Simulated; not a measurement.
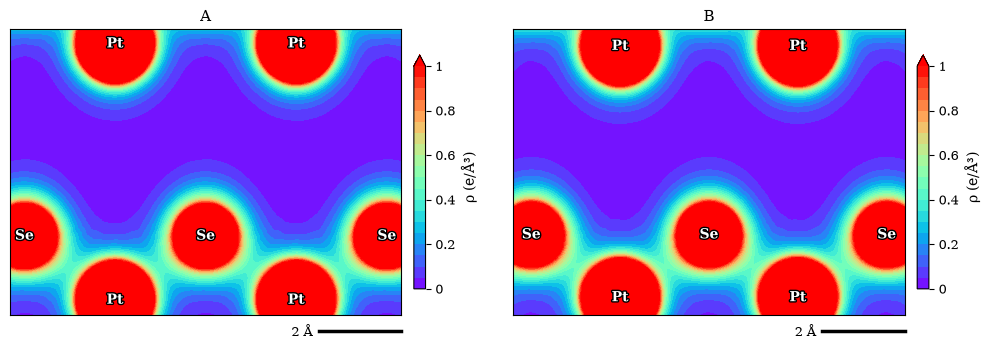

PtSe. The valence electron density of two cells that differ in size, on the (011̄) plane of each (indices in the axes of the calculation cell), at one length scale and on one colour scale: A has 29.7 Å³ an atom and B 28.0.

Computed with an electronic-structure code, Kohn-Sham DFT of a periodic cell, PBE, built-in PAW.

Core electrons are frozen (PAW), and the valence fields are smoothed inside the atomic spheres.

The larger cell:

```yaml
crystal:
  lattice:
    - [0.00000, 3.09702, 3.09702]
    - [3.09702, 0.00000, 3.09702]
    - [3.09702, 3.09702, 0.00000]
  atoms:
    - { symbol: Pt, position: [0.00000, 0.00000, 0.00000] }
    - { symbol: Se, position: [0.25000, 0.25000, 0.25000] }
```

The smaller cell: a = 4.296 Å, b = 4.296 Å, c = 4.296 Å, α = 60.00°, β = 60.00°, γ = 60.00°.

> What changes from the larger cell to the smaller?

From the larger cell to the smaller, the shortest Pt–Se contact goes from 2.68 to 2.63 Å, and the density at its midpoint from 0.41 to 0.45 e/Å³; the pressure goes from −12 to −11 GPa.

Timing: of two timed runs behind this (PBE single point; inputs of 2 atoms), the shorter needed 2.5 s of wall time and the longer 2.8 s, on one thread of Intel Xeon at 2.3 GHz. The hosts were shared, and the program was a development build.
